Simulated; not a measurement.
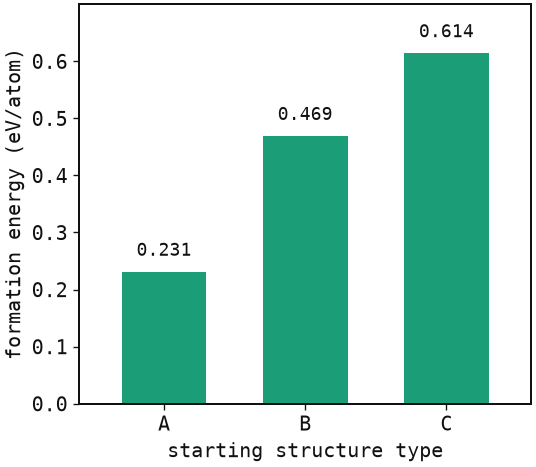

The picture above shows the formation energy of each starting structure type for TeSe₃. The labels are replaced by letters. In alphabetical order the cases are: BiF3 (D0_3); Cu3Au (L1_2); TiAl3 (D0_22).

Method: a formula put on the sites of a structure type, uncorrected energy per atom over the elements' standard states (H N O F Cl as gases), plane-wave PAW DFT, cell and atoms relaxed at 0 K and 0 GPa, spin start parallel or as listed, metals to 4 meV/atom. Level: PBE, no spin polarisation.

wave cutoff 420 eV.

The names give the starting types; a cell can relax into another structure.

**Which letter stands for which starting structure type?**

A: TiAl3 (D0_22) (0.231 eV/atom); B: BiF3 (D0_3) (0.469 eV/atom); C: Cu3Au (L1_2) (0.614 eV/atom).

Note: weakly bound, no dispersion correction.

Cost: 3 timed runs behind this (PBE cell relaxation; inputs of 4 atoms) needed 47 s to 11 min of wall time each, on one thread of Intel Xeon Platinum 8259CL (Skylake/Cascade Lake). The hosts were shared, so the times are rough. The program was a development build.
